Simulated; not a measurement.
System: Na.

Calculation: a formula put on the sites of a structure type, uncorrected energy per atom over the elements' standard states (H N O F Cl as gases), plane-wave PAW DFT, cell and atoms relaxed at 0 K and 0 GPa, spin start parallel or as listed, metals to 4 meV/atom. Level: PBEsol, no spin polarisation.

- wave cutoff: 420 eV

The names give the starting types; a cell can relax into another structure.

Predict the energy above the element's standard state of each starting structure type. The cases: fcc; simple cubic; alpha-mercury type.

The lowest are fcc and alpha-mercury type, which are equal within what the calculation resolves; simple cubic is 0.124 eV/atom higher.

```json
{"starting structure type": "fcc", "energy above the element's standard state (eV/atom)": "-0.002", "volume per atom (Å³)": "36.13", "final space group number": "225"}
{"starting structure type": "simple cubic", "energy above the element's standard state (eV/atom)": "0.122", "volume per atom (Å³)": "38.68", "final space group number": "221"}
{"starting structure type": "alpha-mercury type", "energy above the element's standard state (eV/atom)": "0.001", "volume per atom (Å³)": "36.31", "final space group number": "225"}
```

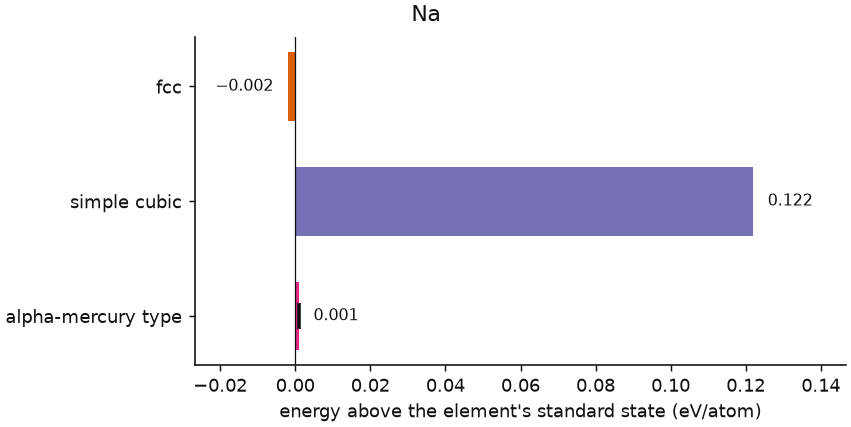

Run times: 3 timed runs behind this (PBEsol cell relaxation) took 3.3 to 65 s of wall time each, on one thread (processor not recorded). The program was a development build.
